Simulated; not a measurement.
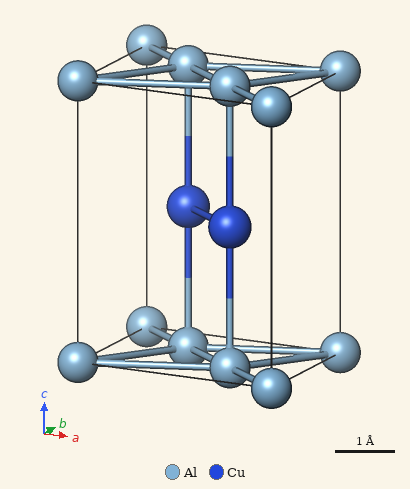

The figure gives a ball-and-stick picture of the atoms, viewed slightly off an axis. The frame is the conventional unit cell; atoms at its boundary are shown with their periodic copies. Cell: a = 4.66 Å, b = 4.66 Å, c = 4.86 Å, α = 90.00°, β = 90.00°, γ = 120.00°.

Its origin is a random cell made by a generator, so it need not be a real form of the compound. Earlier steps of the study may have refined or changed the cell and positions. A calculation with the program used it as input.

### What can be read from this drawing?

The material is Al$_{3}$Cu$_{2}$. The space group is P6/mmm (No. 191); the lattice is primitive hexagonal. One cell contains 3 Al, 2 Cu, 5 atoms in all. The neighbours of Cu are three Cu and two Al in a distorted trigonal bipyramidal arrangement (about 2.7 Å to Cu, 2.4 Å to Al). Al takes two kinds of site: 2c with six Al and two Cu (about 2.7 Å to Al, 2.4 Å to Cu); 1a with six Al at about 2.7 Å. The bonds build a three-dimensional framework.

The calculation used DFT PBE, scalar-relativistic, plane waves, PAW, with an energy cutoff of 420 eV, 12×12×8 k-mesh, Gaussian smearing of 0.1 eV, no spin polarisation.

### Does it come out as a metal, or with a gap?

A metal: bands cross the Fermi level.

### Predict the Bader charges.

Al -0.08 to +0.52 e; Cu -0.48 e.

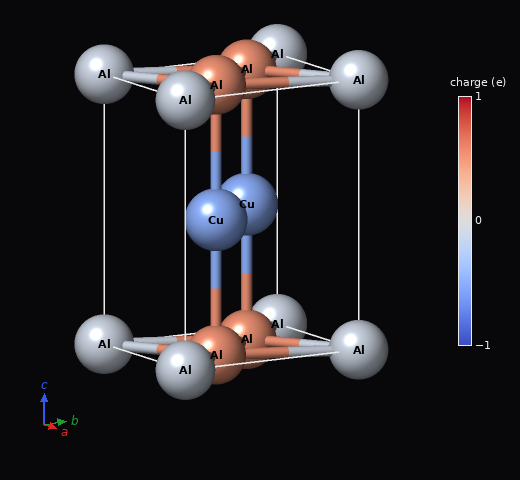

The atoms coloured by those charges. The run's cell of 5 atoms is drawn.

### Is the structure relaxed at this level of theory?

Yes. All forces vanish to within 0.01 eV/Å. The pressure is 0.0 GPa, close to zero.

Time and hardware: the PBE single point behind this (5 atoms in its input) took 81 s on one thread of Intel Xeon Platinum 8488C (Sapphire Rapids), with a peak memory of 0.66 GiB. Launch command: `dft run input.yaml --threads 1 --pin off --max-ram 2560MiB --backend cpu --events-out ev --progress --plain --runs-dir out`. The host was shared with other jobs. The program was a development build.
